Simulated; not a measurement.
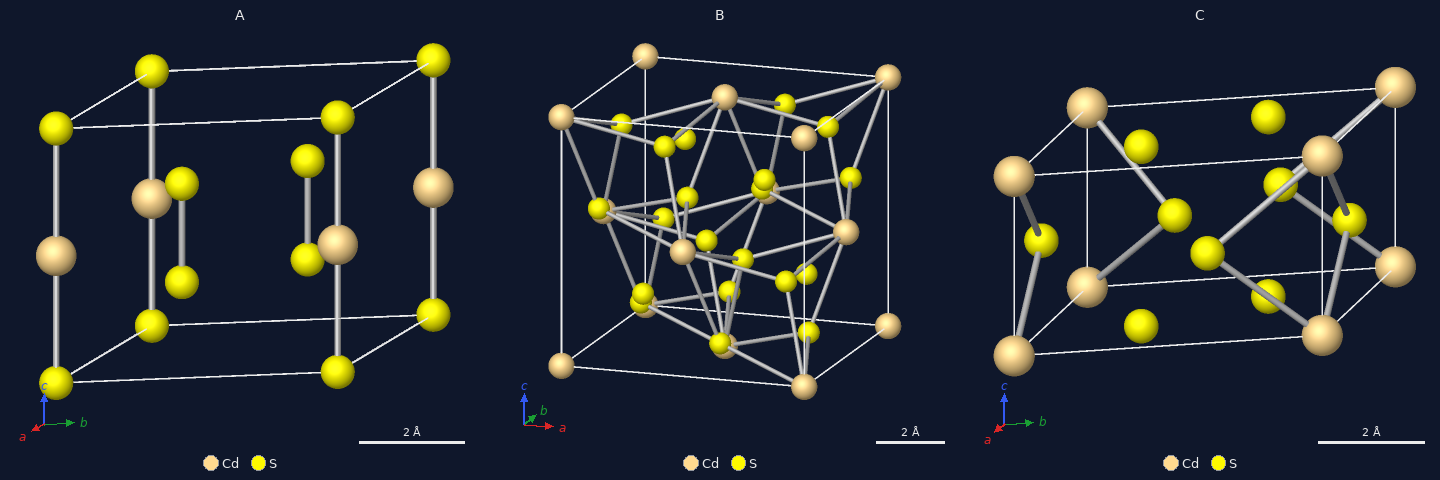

Three structures of CdS5, each relaxed to rest (conventional cells in solid outline, small ones repeated, each panel with its own scale). Method: DFT PBE, scalar-relativistic, plane waves, PAW, without spin polarisation.

Name the structure in each panel.

Answer. A: 6 atoms a cell on a primitive hexagonal lattice, P6/mmm; B: 24 atoms a cell on a face-centred cubic lattice, F-43m; C: 6 atoms a cell on a primitive hexagonal lattice, P-62m.

Which of these is lowest in energy, and how far above it do the others lie?

Answer. A, then C (+221 meV/atom) and B (+621 meV/atom), energies at zero smearing.

Collect the results in a table.

Answer.
| panel | structure | E − E(lowest) (meV/atom) | volume (Å³/atom) | gap (eV) |
| --- | --- | --- | --- | --- |
| A | P6/mmm | 0 | 21.8 | metal |
| C | P-62m | 221 | 18.7 | metal |
| B | F-43m | 621 | 18.4 | metal |

Some of these may be structure types tried for this composition rather than known phases, and the most stable form need not be among them. Gaps are taken on the k-mesh, the band path or extra points of each run.

Time and hardware: 3 timed runs behind this (PBE cell relaxation; inputs of 6 atoms) took 68 s to 2 min of wall time each, on one thread of Arm Neoverse V1. Launch command: `dft run input.yaml --threads 1 --pin off --max-ram 2560MiB --backend cpu --events-out ev --progress --plain --runs-dir out`. The hosts were shared with other jobs. The program was a development build.
